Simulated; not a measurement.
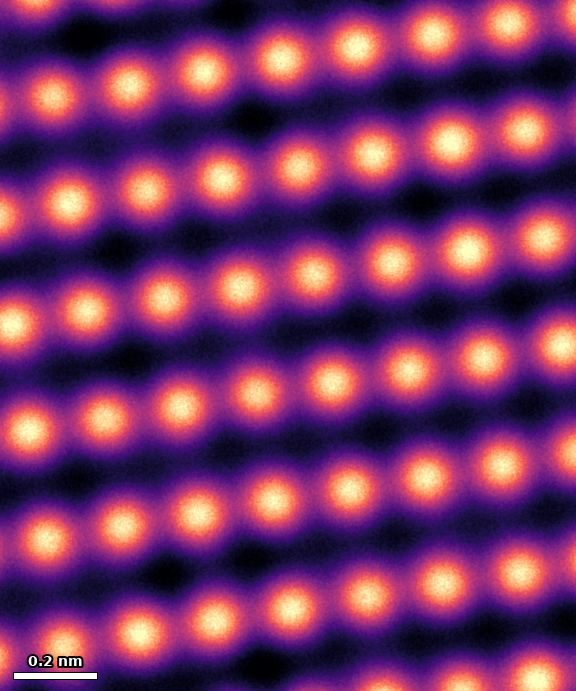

Z-contrast image of W (Pm-3m, No. 221) along [110]. The image is simulated as a sum over atoms of Z^1.7, blurred by a 1.30 Å probe (no channelling). The probe carries 25 % of its weight in a tail 2.5 times as wide. Shot noise and the speckle of an amorphous layer were added. Atomic positions: the geometry relaxed with the program, DFT, revPBE, plane waves (420 eV) with PAW, scalar-relativistic; the starting structure was generated, so it need not be a known form of this composition.

### Interpret the image.

The columns repeat on a rectangular net of 1.87 × 2.65 Å (plane group p2mm). All columns are alike (W). The shortest distance between visible columns is 1.87 Å in projection. Along the beam the structure repeats every 3.74 Å (by the cell; the image doesn't show it).

The revPBE relaxation behind this took 3.7 s of wall time on 2 threads (processor not recorded). The program was a development build.
